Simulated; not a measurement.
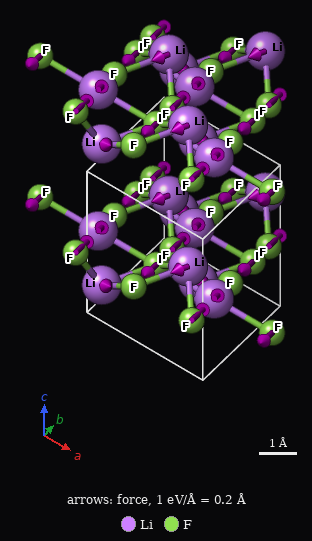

Starting geometry of crystalline LiF (a generated structure, set up in C2) (coarse preliminary run) with the computed forces as purple arrows. The picture is a ball-and-stick view of the conventional cell (2 times the calculation's cell), repeated 1 × 1 × 2 with one cell outlined, seen slightly off an axis. Lengths and directions refer to the drawn axes.

Computed with an electronic-structure code, DFT PBE, scalar-relativistic, plane waves, PAW.

The input:
```yaml
crystal:
  lattice:
    - [1.85650257, -4.33325062, 0.0]
    - [1.85650257, 4.33325062, 0.0]
    - [-1.85650257, 0.0, 3.54665061]
  atoms:
    - { symbol: Li, position: [0.12723423, 0.12723423, 0.25446846] }
    - { symbol: Li, position: [0.87276577, 0.87276577, 0.74553154] }
    - { symbol: Li, position: [0.85413786, 0.14586214, 0.5] }
    - { symbol: F, position: [0.35413786, 0.64586214, 0.5] }
    - { symbol: F, position: [0.14586214, 0.85413786, 0.5] }
    - { symbol: F, position: [0.64586214, 0.35413786, 0.5] }
basis:
  ecutwfc: 420
kpoints:
  mp_grid: { grid: [6, 6, 6] }
hamiltonian:
  xc: pbe
scf:
  occupations: { method: gaussian, width: 0.1 }
  lower_state_search: "off"
output:
  forces: true
  stress: true
  eigenvalues: true
relax:
  adjacent_minimum: "off"
  f_tol: 0.04
  max_steps: 70
  cell: { stress_tol: 0.4 }
```

Command:
```bash
dft run input.yaml --threads 1 --pin off --max-ram 2560MiB --backend cpu --events-out ev --progress --plain --runs-dir out
```

### Is this structure relaxed? If not, where do the atoms go?

It isn't relaxed: the largest force vector, on F5, is 8.02 eV/Å. The final displacements follow the starting forces only in part (cosine between the two patterns 0.82). The atom that moves furthest relative to the cell is F5 (1.41 Å along +b). Largest moves by element: F 1.41 Å, Li 0.98 Å. Cell: a 3.713 → 5.149 Å (+38.7 %), b 8.667 → 10.488 Å (+21.0 %), c 4.003 → 3.053 Å (−23.7 %), β 117.6° → 116.4°. Volume +29.4 %. Among the contacts that change: Li1–Li2 2.546 → 4.110 Å, Li1–F5 3.102 → 1.910 Å, Li1–Li3 1.794 → 2.968 Å, Li3–F4 1.857 → 2.679 Å. New near contacts form: Li1–F5 (3.10 → 1.91 Å), Li2–F5 (3.10 → 1.91 Å), Li3–F5 (2.53 → 1.85 Å). Near contacts open: Li3–F4 (1.86 → 2.68 Å). Among the angles between lasting bonds that change: Li1–F5–Li2 90.4° → 164.0°, F5–Li1–F6 62.3° → 104.2°, F4–Li1–F5 121.9° → 91.8°. The space group stays C2 (No. 5). The energy falls by 10.284 eV per cell of the calculation in 25 accepted moves (30 points after the start). The largest force component goes from 8 to 0.0077 eV/Å. The pressure goes from 37.59 to 0.09 GPa. The line search rejected the trial step at point 14 of the run, counted from 0. The SCF was repeated 4 times at an unchanged geometry on a basis and grid sized afresh for the cell, which shifted the energy by 0.412 eV per cell of the calculation at most. The run took 4.3 min on 1 thread of Arm Neoverse V2, with other jobs on the host, peak memory 0.41 GiB.
